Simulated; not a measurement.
RhTe₂: geometry relaxation

The run: geometry relaxation of RhTe₂ (slab, 3 atoms in the cell). Method and program: DFT, pbe96, all-electron LAPW.

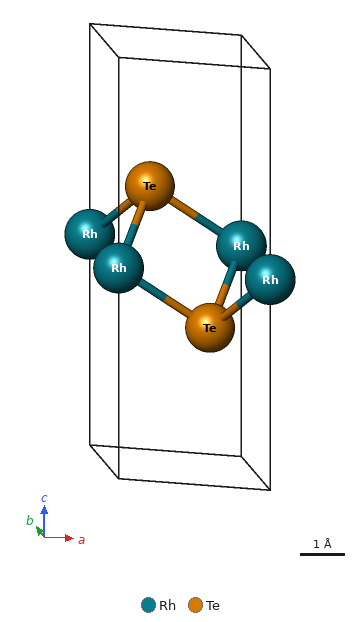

The input geometry (ball-and-stick view of the cell of the calculation, with the vacuum cut short, seen slightly off an axis).

### Input
```yaml
crystal:
  lattice:
    - [3.7368305033, 0.0, 0.0]
    - [-1.8684152516, 3.2361901455, 0.0]
    - [0.0, 0.0, 30.5200000032]
  atoms:
    - { symbol: Rh, position: [0.0, 0.0, 0.3604193971] }
    - { symbol: Te, position: [0.3333333333, 0.6666666667, 0.4096523283] }
    - { symbol: Te, position: [0.6666666667, 0.3333333333, 0.3111864658] }
  periodic: [true, true, false]
kpoints:
  mp_grid: { grid: [9, 9, 1] }
scf:
  occupations: { method: fermi_dirac, width: 0.02 }
  max_iter: 80
hamiltonian:
  xc: pbe96
  pseudopotentials: { kind: all_electron, lapw: { basis_error: 0.001 } }
output:
  forces: true
  stress: true
relax:
  f_tol: 0.01
  max_steps: 12
  cell: {}
```

Command:
```bash
dft run input.yaml --threads 2 --pin off --max-ram 4096MiB --backend cpu --events-out ev --progress --plain --runs-dir out
```

### Output
```
Error: YAML parse error: error: line 17 column 7: hamiltonian.xc: unknown variant `pbe96`, expected one of `lda`, `lda-pw`, `pw92`, `pbe`, `pbesol`, `rpbe`, `revpbe`, `blyp`, `pbe0`, `revpbe0`, `b3lyp`, `b3lyp5`, `hse06`, `wpbeh`, `hiss`, `lc_wpbe`, `cam_b3lyp`, `hf`, `r2scan`, `r2scanh`, `r2scan0`, `r2scan50`
  --> <input>:17:7
   |
15 |   max_iter: 80
16 | hamiltonian:
17 |   xc: pbe96
   |       ^ hamiltonian.xc: unknown variant `pbe96`, expected one of `lda`, `lda-pw`, `pw92`, `pbe`, `pbesol`, `rpbe`, `revpbe`, `blyp`, `pbe0`, `revpbe0`, `b3lyp`, `b3lyp5`, `hse06`, `wpbeh`, `hiss`, `lc_wpbe`, `cam_b3lyp`, `hf`, `r2scan`, `r2scanh`, `r2scan0`, `r2scan50`
18 |   pseudopotentials: { kind: all_electron, lapw: { basis_error: 0.001 } …
19 | output:
   |
```

### What the run reported

```csv
quantity,value
outcome,refused by the program
hardware,"2 threads of Intel Xeon @ 2.50GHz (Skylake/Cascade Lake), 64 GiB of memory available, shared host"
```

This input holds a deliberate fault: an unknown functional (`hamiltonian.xc`). The program refused the input: “YAML parse error: error: line 17 column 7: hamiltonian.xc: unknown variant `pbe96`, expected one of `lda`, `lda-pw`, `pw92`, `pbe`, `pbesol`, `rpbe`, `revpbe`, `blyp`, `pbe0`, `revpbe0`, `b3lyp`, `b3lyp5`, `hse06`, `wpbeh`, `hiss`, `lc_wpbe`, `cam_b3lyp`, `hf`, `r2scan`, `r2scanh`, `r2scan0`, `r2scan50` --> …”

The run behind this (3 atoms in its input) lasted 0.03 s of wall time on 2 threads of Intel Xeon Platinum 8259CL (Skylake/Cascade Lake). The machine was shared, so the time is rough. The program was a development build.
